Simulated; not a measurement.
**Single-point calculation of AlN**

AlN (2 atoms in the cell), computed with DFT, PBEsol, plane waves, PAW, no spin polarisation.

The structure was built on a prototype by a generator. The geometry comes from this level: r2SCAN. Figures and captions count atoms from 1; the log counts them from 0 in places.

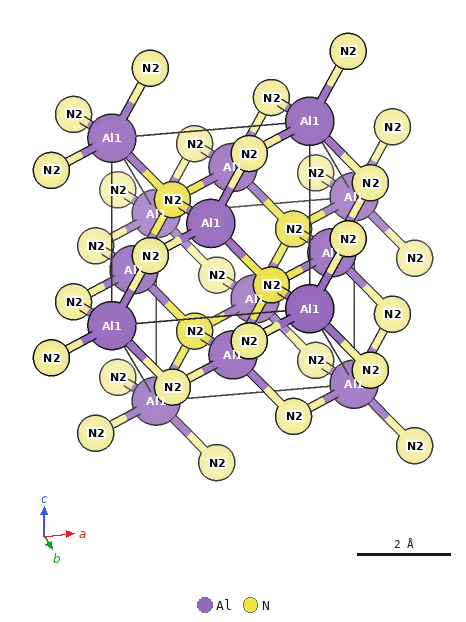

Figure 1. The structure as given in the input (ball-and-stick view of the cell 4 times as large as that of the calculation, set on its symmetry axes, seen at an oblique angle; neighbours outside the cell are drawn fainter; atoms are numbered from 1 in the order of the input). An atom can appear more than once, as a periodic image. Near neighbours in the periodic cell (some may lie outside the picture): Al has 4 N at 1.89 Å; N has 4 Al at 1.89 Å.

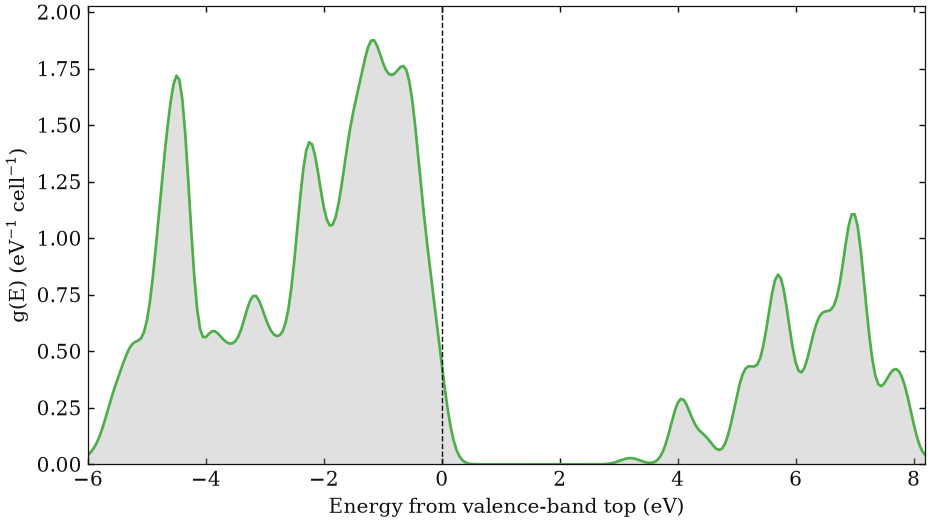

Figure 2. Density of states (the curve is built from the levels of the k mesh with Gaussians 0.4 eV wide, which also blur the band edges), with energies from the valence-band top. There is a gap of 3.20 eV on the k-point mesh. Small ripples come from the finite k-point mesh.

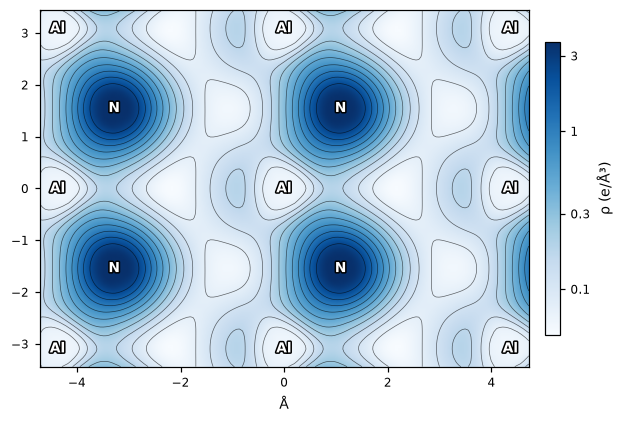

Figure 3. Valence charge density (pseudo) on the (011) plane of the conventional cell. Al–N (1.89 Å): ρ is about 0.68 e/Å³ halfway. Away from the nuclei the density in this plane falls to 0.05 e/Å³ at its lowest. In a PAW calculation such maps are meaningful between the atoms, not at the nuclei.

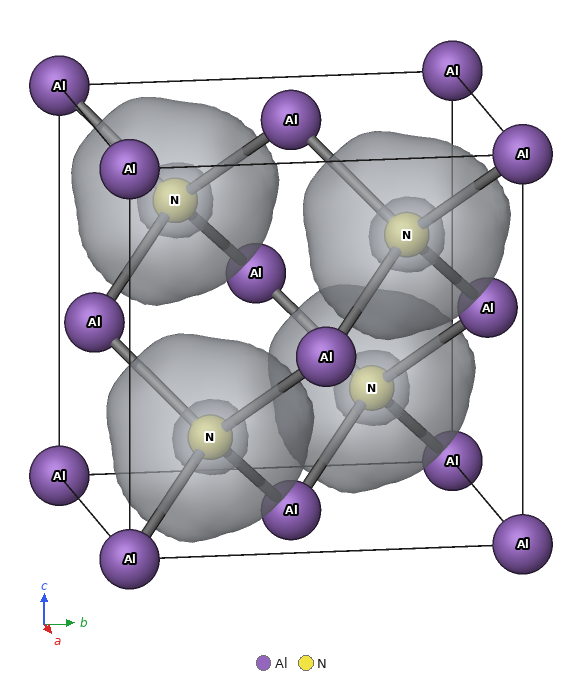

Figure 4. Isosurface of the electron localisation function at 0.65 (grey), seen slightly off an axis. Only the valence region is drawn (cores and ρ < 0.01 e/Å³ removed). Sticks mark near contacts. The outline is the cell set on symmetry axes. Values along some short contacts: Al–N (1.89 Å): the ELF is about 0.85 at the midpoint.

The input and output of the run follow.

**Input**
```yaml
crystal:
  lattice:
    - [0.0, 2.1848764208, 2.1848764208]
    - [2.1848764208, 0.0, 2.1848764208]
    - [2.1848764208, 2.1848764208, 0.0]
  atoms:
    - { symbol: Al, position: [0.0, 0.0, 0.0] }
    - { symbol: "N", position: [0.25, 0.25, 0.25] }
kpoints:
  mp_grid: { grid: [8, 8, 8] }
hamiltonian:
  xc: pbesol
scf:
  occupations: { method: fixed }
  n_extra_bands: 4
output:
  forces: true
  stress: true
  eigenvalues: true
  write_density: true
  write_potential: true
  elf: true
  volumetric_format: npy
```

Launched with:
```bash
dft run input.yaml --threads 4 --pin off --max-ram 3686MiB --backend cpu --events-out ev --progress --plain --runs-dir out
```

**What the program printed**
```
scf.n_extra_bands = 4 over 4 filled bands (N_el = 8.0): the run solves 8 bands
Engine: dft, aarch64-unknown-linux-gnu
Pseudopotentials: kind: paw
Pseudopotential: Al, paw, valence charge 3, recommended cutoff 420 eV (normal), Al.paw
Pseudopotential: N, paw, valence charge 5, recommended cutoff 420 eV (normal), N.paw
Functional definition: PBEsol
  exchange = pbesol_x
  correlation = pbesol_c
Crystal: 2 atoms, lattice volume = 20.860 Å³
Basis set: ecut = 420 eV, 411 PW (Γ), exchange–correlation on 48×48×48 points (8 copies of the dense FFT grid, shifted against one another)
Bands: 8, of which v1, the nominal top of the filled ones, is band 4 counted from 1 (3 counted from 0)
Symmetry: 24 space group operations
Space group: F-43m (ITA 216), of the structure as read, at distance tolerance 2.8e-5 Å
k-points: 29 of 512 (time reversal used)
Non-local potential: Al, projectors of the file, l = 0: 2, l = 1: 2, l = 2: 1
Non-local potential: N, projectors of the file, l = 0: 2, l = 1: 2, l = 2: 1
PAW form: soft (Blöchl's): semilocal exchange-correlation on the pseudo side does not see the compensation charge
PAW frozen core: Al, regenerated for the run's functional, and the local potential with it (the file was generated under x = pbe(κ = 0.804, μ = 0.2195149727645171), c = pbe(β = 0.06672455060314922))
PAW frozen core: N, regenerated for the run's functional, and the local potential with it (the file was generated under x = pbe(κ = 0.804, μ = 0.2195149727645171), c = pbe(β = 0.06672455060314922))
PAW one-centre angular grid: Al, 110 points (default); XC on 64 Gauss nodes
PAW one-centre angular grid: N, 110 points (default); XC on 64 Gauss nodes
Initial density: superposition of atomic densities (neutral atoms: chi_scale 0, normalization atom), corrected by the library's trained network
Initial wavefunctions: pseudopotential atomic-orbital guess
Functional: x = pbesol(κ = 0.804, μ = 0.12345679012345678), c = pbesol(β = 0.046)
SCF iter   1: F=—  HF=-905.919518 eV  |F-HF|=—  |Δ(HF+E_count)|=         —  Δρ=9.92e-3  dr2=2.19e-2  ethr=1.77e-3  ⟨swp⟩=4.7  Hψ=1540  notcnv=0  defer=9
preconditioner: auto → none  [insulator: Δε(μ)=3.049 eV  Ē_g=15.227 eV  n_scr=0 (ndim 8)  ℏωp=23.0 eV  f_vac=0.000  ε∞_Penn≈3.3]
SCF iter   2: F=—  HF=-905.914100 eV  |F-HF|=—  |Δ(HF+E_count)|=   5.42e-3  Δρ=4.23e-3  dr2=2.90e-3  ethr=2.74e-4  ⟨swp⟩=2.7  Hψ=580  notcnv=0  defer=55
SCF iter   3: F=—  HF=-905.913203 eV  |F-HF|=—  |Δ(HF+E_count)|=   8.97e-4  Δρ=6.17e-4  dr2=4.28e-5  ethr=3.62e-5  ⟨swp⟩=2.5  Hψ=380  notcnv=0  defer=52
SCF iter   4: F=—  HF=-905.913234 eV  |F-HF|=—  |Δ(HF+E_count)|=   3.07e-5  Δρ=5.20e-5  dr2=1.86e-7  ethr=5.34e-7  ⟨swp⟩=2.0  Hψ=309  notcnv=0  defer=2
iter 5 did not close the SCF: its close was put off for the readings that it lacked (scf_convergence_deferred on its scf_iter line)
SCF iter   5: F=-905.913234 eV  HF=-905.913234 eV  |F-HF|=1.19e-9  |Δ(HF+E_count)|=   1.14e-7  Δρ=5.10e-6  dr2=2.02e-9  ethr=2.33e-9  ⟨swp⟩=2.5  Hψ=346  notcnv=0  defer=2
SCF iter   6: F=-905.913234 eV  HF=-905.913234 eV  |F-HF|=1.53e-11  |Δ(HF+E_count)|=   1.47e-9  Δρ=4.39e-7  dr2=1.51e-11  ethr=2.53e-11  ⟨swp⟩=5.9  Hψ=1485  notcnv=0
SCF 1 converged in 6 iterations: F = -905.913234 eV  dr2 = 1.51e-11
  greatest PAW one-centre occupation: 0.786 electrons in one spin orbital (limit 2), on the N atom at site 1 (counted from 0), in its partial waves of l = 0
SCF converged after 6 iterations
Free energy (F): -905.913234 eV
Harris-Foulkes:  -905.913234 eV  (|F-HF|=1.53e-11)
Internal energy: -905.913234 eV  (E = F + TS)
E sigma→0 (E₀):  -905.913234 eV
Fermi energy:    6.859954 eV
--- Per-component energies (eV) ---
  E_band       = 14.455755
  E_kinetic    = 158.777724
  E_local      = -221.780076  (includes V_loc(G=0)·N_el)
  E_nonlocal   = 55.735676
  E_hartree    = 76.247532
  E_xc         = -100.678933
  E_vxc        = -107.443226  (∫ρ·V_xc dr)
  E_paw        = -577.778785  (= ΣΔE_a)
  E_vpaw       = -23.329474  (= ΣTr[D̂ρ^β])
  E_aug_tail   = 0.000094  (compensation charges beyond the density's cutoff)
  E_ewald      = -296.483704
  E_core_change = 0.047238  (= ΣΔE_core)
  E_smearing   = -0.000000  (= −TS)
  E_closure    = 0.000000  (closes the sum)
  Σ components = -905.913234   (vs F -905.913234, Δ=0.00e0)
--- Forces (eV/Å), atoms counted from 1 ---
  atom   1  Al     0.00000000    -0.00000000     0.00000000
  atom   2  N     -0.00000000     0.00000000     0.00000000
  max |Σ_I F_I| component: 1.94e-16 eV/Å
--- Stress (GPa, compression-positive) ---
        1.094587       0.000000      -0.000000
        0.000000       1.094587       0.000000
       -0.000000       0.000000       1.094587
  P = ⅓ Tr σ = 1.0946 GPa (10.946 kbar)
--- Band table (eV; the first three rows and the last of 29) ---
  k-point 0: bands = ["-8.0825", "6.8600", "6.8600", "6.8600", "10.9662", "19.3162", "19.3162", "19.3162"]
  k-point 1: bands = ["-7.8533", "5.6678", "6.7810", "6.7810", "11.9145", "18.7412", "19.4870", "19.4870"]
  k-point 2: bands = ["-7.2233", "3.5749", "6.6034", "6.6034", "13.2258", "17.7240", "19.0682", "19.0682"]
  k-point 28: bands = ["-5.3038", "3.0609", "3.3816", "4.1314", "12.8016", "18.1171", "18.7192", "18.9631"]
```

**File v_z.tsv**
```
# z_ang	v_es[eV]	v_tot[eV]
# format = dft-planar-average/11
# xc	pbesol
# density_cutoff_ev	1680
# datasets	Al=:simpson_from_first_knot:soft:shift=-732380	N=:simpson_from_first_knot:soft:shift=-194789
# lattice	0.000000000	2.184876421	2.184876421
# lattice	2.184876421	0.000000000	2.184876421
# lattice	2.184876421	2.184876421	0.000000000
# sites	2
# site	13	0.000000000	0.000000000	0.000000000
# site	7	1.092438210	1.092438210	1.092438210
0.000000	2.068091e0	-1.015327e1
0.128745	9.354644e-1	-1.175279e1
0.257490	-4.565114e-1	-1.346420e1
0.386235	-1.828598e0	-1.497779e1
0.514980	-2.845148e0	-1.594614e1
0.643725	-3.182837e0	-1.608267e1
0.772470	-2.649308e0	-1.526522e1
0.901216	-1.258398e0	-1.357529e1
1.029961	7.723683e-1	-1.121518e1
1.158706	3.098469e0	-8.470468e0
1.287451	5.366897e0	-5.707414e0
1.416196	7.301520e0	-3.240108e0
1.544941	8.676865e0	-1.323966e0
1.673686	9.313345e0	-2.111921e-1
1.802431	9.222591e0	7.492282e-2
1.931176	8.618068e0	-2.401189e-1
2.059921	7.642632e0	-1.053724e0
2.188666	6.441437e0	-2.226217e0
2.317411	5.266109e0	-3.474147e0
2.446156	4.322396e0	-4.689728e0
2.574902	3.692708e0	-5.870267e0
2.703647	3.313842e0	-6.946608e0
2.832392	3.077755e0	-7.881931e0
2.961137	2.763734e0	-8.864166e0
```

**Summary**

```csv
quantity,value
outcome,converged
space group (tolerance 0.01 Å),F-43m (216)
electrons treated,8
free energy,−905.9132 eV
Fermi energy,6.860 eV
gap on the k-point mesh,3.20 eV
pressure,1.09 GPa
largest force (length of the vector),under 0.001 eV/Å
hardware,"4 threads of Arm Neoverse V2, 24 GiB of memory available, shared host"
peak memory,0.26 GiB
```

Run time: the PBEsol single point behind this (2 atoms in its input) took 0.38 s (wall time) on 4 threads of Arm Neoverse V2. The machine was shared with other jobs. The program was a development build.
